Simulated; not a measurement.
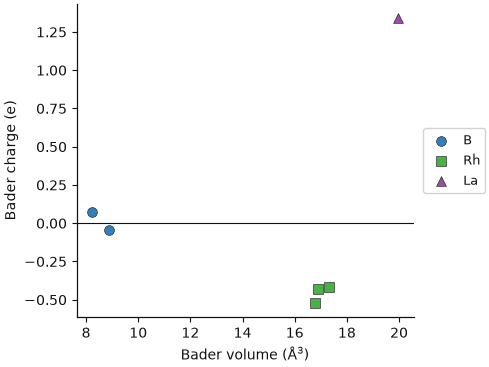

Bader charges of the atoms (positive: electrons lost), against the volumes of their basins.

Calculation on LaB$_{2}$Rh$_{3}$, space group P1, 6 atoms in the cell, a distorted cell.

Computed with an electronic-structure code: DFT with a composed functional (0.47 rPW86 + 0.53 Slater exchange, PBE correlation), PAW plane waves, no spin polarisation, 4×4×6 k mesh, 420 eV cutoff, Fermi-Dirac smearing of 0.035 eV.

What are the charges by element?

The Bader charges are La +1.34 e, B from −0.04 to +0.07 e and Rh from −0.52 to −0.42 e. Summed over the cell, La gives up most (1.3 e) and Rh takes most (1.4 e).

Which atoms take the most room?

La has the largest basins, 20.0 Å³ on average, and B the smallest, 8.6 Å³.

The atoms aren't at rest in this cell (largest force 4.1 eV/Å), so the relaxed material can differ.

The run behind this (6 atoms in its input) needed 95 s (wall time) on one thread (processor not recorded). The program was a development build.
